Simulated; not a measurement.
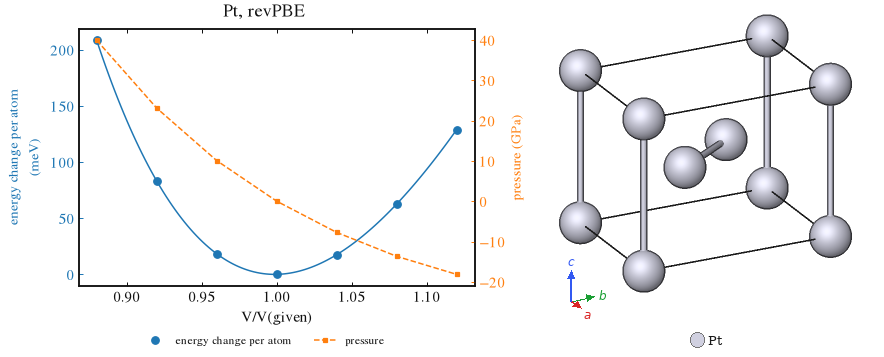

The plot gives the computed energy change per atom and pressure against V/V(given) for Pt, space group P6/mmm (No. 191). The conventional cell is drawn beside the plot.

Cell as given: a = 4.553 Å, b = 4.553 Å, c = 2.715 Å, α = 90.00°, β = 90.00°, γ = 120.00°; 3 atoms.

How it was computed, with an electronic-structure code: plane-wave DFT, scalar-relativistic PAW made under PBE with cores redone for the functional, no dispersion; the given relaxed cell is scaled uniformly, energy at zero smearing counts from the unscaled cell, pressure at the given Fermi-Dirac smearing is positive in compression. Level: revPBE, no spin polarisation.

wave cutoff 420 eV; smearing width 0.1 eV; k mesh 9×9×13.

V(given) is 16.24 Å³/atom.

Question: How stiff is the solid, and where is its volume at rest?

Answer: A third-order Birch–Murnaghan fit gives V0 = 16.22 Å³/atom, B0 = 222 GPa and B′ = 5.5.

Question: How does the pressure vary with V/V(given)?

Answer: It falls from 39.97 GPa at V/V(given) 0.88 to −18.14 GPa at 1.12, and changes sign near 1.00.

Time and hardware: 7 timed runs behind this (revPBE equation of state; inputs of 3 atoms) took 2.8 to 4.4 s of wall time each (median 2.9 s), on 2 threads of AMD EPYC 7R43 (Zen 3). The hosts were shared, and the program was a development build.
